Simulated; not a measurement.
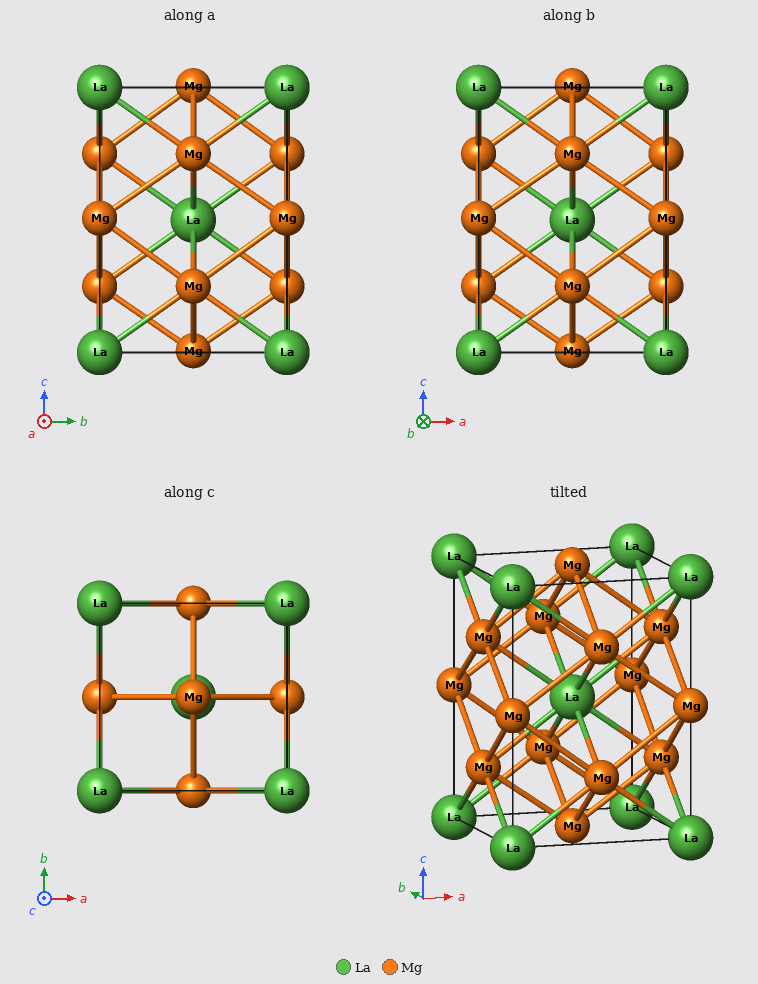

The crystal in a ball-and-stick representation, seen along the a axis, along the b axis, along the c axis and slightly off an axis. The conventional unit cell is outlined; an atom on or near a face, edge or corner is repeated at each equivalent position.

Lattice parameters: a = 5.3089 Å, b = 5.3089 Å, c = 7.5079 Å, α = 90.000°, β = 90.000°, γ = 90.000°.

Q: Reconstruct the structure as a CIF in P1 with every atom of the cell, with free fractional coordinates to two decimals.

A:
```cif
data_structure
_symmetry_space_group_name_H-M 'P 1'
_symmetry_Int_Tables_number 1
_cell_length_a 5.3089
_cell_length_b 5.3089
_cell_length_c 7.5079
_cell_angle_alpha 90.000
_cell_angle_beta 90.000
_cell_angle_gamma 90.000
_cell_volume 211.60
loop_
_atom_site_label
_atom_site_type_symbol
_atom_site_fract_x
_atom_site_fract_y
_atom_site_fract_z
_atom_site_occupancy
La1 La 0.00 0.00 0.00 1
Mg1 Mg 0.00 0.00 0.51 1
Mg2 Mg 0.50 0.00 0.25 1
Mg3 Mg 0.00 0.50 0.25 1
La2 La 0.50 0.50 0.50 1
Mg4 Mg 0.50 0.50 0.01 1
Mg5 Mg 0.00 0.50 0.75 1
Mg6 Mg 0.50 0.00 0.75 1
```

The cell started as a structure type known for this compound. The cell was then strained or its atoms displaced on purpose. It went into a calculation with the program.

Time and hardware: the PBE single point behind this (4 atoms in its input) took 9.4 s of wall time on 2 threads of Intel Xeon Platinum 8259CL (Skylake/Cascade Lake), with a peak memory of 0.48 GiB. The command was `dft run input.yaml --threads 2 --pin off --max-ram 2662MiB --backend cpu --events-out ev --progress --plain --runs-dir out`. The host was shared, and the program was a development build.
